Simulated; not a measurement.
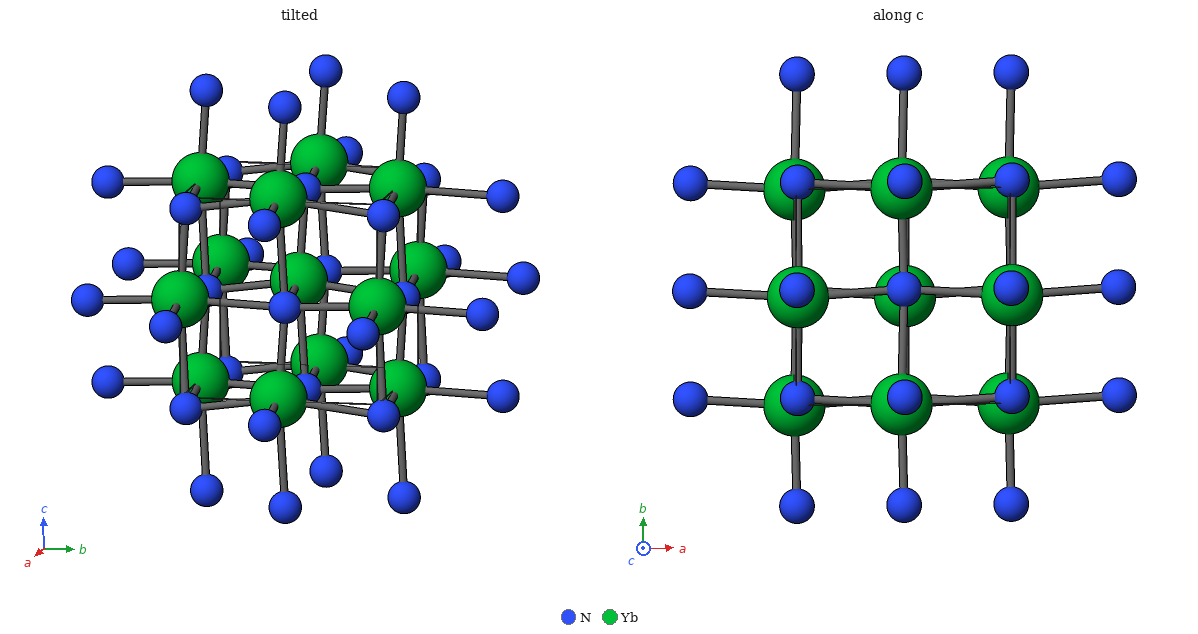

The figure gives a ball-and-stick picture of the atoms, viewed slightly off an axis and along the c axis. The edges of the drawn cell (a repeat of the simulation cell) are marked. Some atoms of the next cells are drawn as well. Cell: a = 4.86 Å, b = 4.90 Å, c = 4.94 Å, α = 89.76°, β = 89.71°, γ = 89.44°.

The model is a known structure type with the cell strained and the atoms shaken on purpose; its atoms and cell weren't optimised. It was run through an electronic-structure code as a DFT input.

Q: Give a description of the structure.

A: Chemical formula YbN. The atoms as placed leave only P1. It is a distorted form of a face-centred cubic structure, space group Fm-3m (No. 225) within 0.60 Å: rock salt (NaCl type). Counting shared atoms by their share gives 4 Yb, 4 N, or 8 atoms. Each N atom is coordinated by six Yb in a distorted octahedral arrangement at about 2.3 to 2.7 Å. About every Yb there are six N in a distorted octahedral arrangement at about 2.3 to 2.7 Å. The bonds build a three-dimensional framework.

Level of theory and settings: unnamed code, DFT, PAW plane waves, PBE+U, a cutoff energy of 420 eV, k-points about 0.36 Å⁻¹ apart, Fermi-Dirac smearing of 0.035 eV, U_eff = 2.78 eV on Yb f, collinear spins.

Q: Which atoms carry magnetic moments in this run, and how do they order?

A: The state reached is ferromagnetic. Sizes: Yb 0.8 μB; net moment 1.9 μB in the run's cell of 4 atoms.

Q: Metal or not?

A: No gap: in this calculation bands cross the Fermi level.

Q: What charge does Bader's analysis assign to each element?

A: Yb +1.77 e; N -1.77 e.

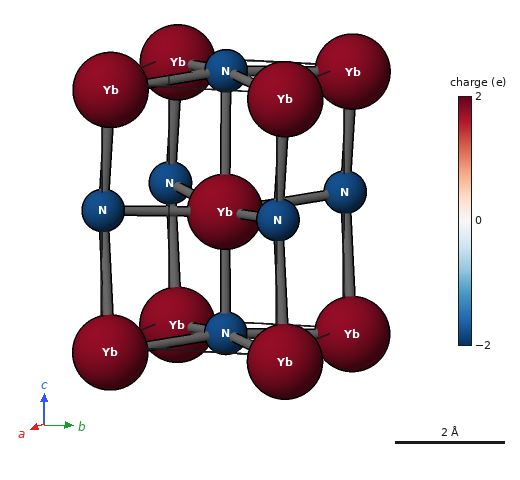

The atoms coloured by those charges. The run's cell of 4 atoms is drawn, so axes and origin can differ from the first picture.

Q: Has the structure come to rest?

A: No. The largest force is 1.13 eV/Å, on Yb. The pressure is -4.5 GPa, so the cell would contract. The stress isn't hydrostatic: its largest component is 6.2 GPa in size.

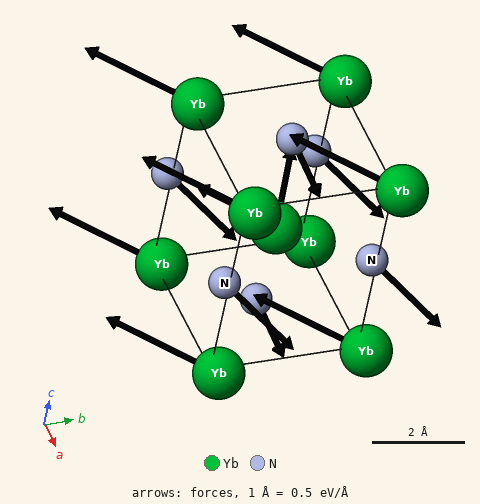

The forces as arrows. The run's cell of 4 atoms is drawn, so axes and origin can differ from the first picture.

Time and hardware: the run behind this (4 atoms in its input) needed 7.8 min of wall time on one thread (processor not recorded). The program was a development build.
